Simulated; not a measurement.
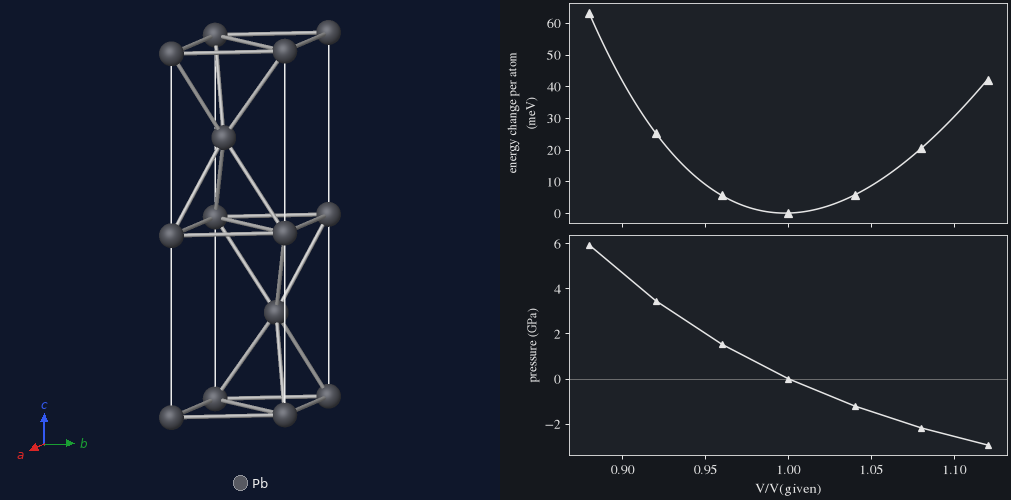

Plotted: energy change per atom and pressure against V/V(given) for Pb, space group P6_3/mmc (No. 194). The conventional cell is drawn beside the plot.

Cell as given: a = 3.621 Å, b = 3.621 Å, c = 11.699 Å, α = 90.00°, β = 90.00°, γ = 120.00°; 4 atoms.

Computed with an electronic-structure code: plane-wave DFT, scalar-relativistic PAW made under PBE with cores redone for the functional, no dispersion; the given relaxed cell is scaled uniformly, energy at zero smearing counts from the unscaled cell, pressure at the given Fermi-Dirac smearing is positive in compression. Level: RPBE, no spin polarisation.

wave cutoff 420 eV; smearing width 0.1 eV; k mesh 11×11×3.

V(given) is 33.21 Å³/atom.

Q: Give the fitted equation-of-state parameters.

A: A third-order Birch–Murnaghan fit gives V0 = 33.15 Å³/atom, B0 = 34.1 GPa and B′ = 4.8.

Q: What does the pressure do across the range?

A: It falls from 5.93 GPa at V/V(given) 0.88 to −2.95 GPa at 1.12, and changes sign near 1.00.

Run times: 7 timed runs behind this (RPBE equation of state; inputs of 4 atoms) took 4.2 to 6.1 s of wall time each (median 5.3 s), on 2 threads of Arm Neoverse V1. The hosts were shared, so the times are rough. The program was a development build.
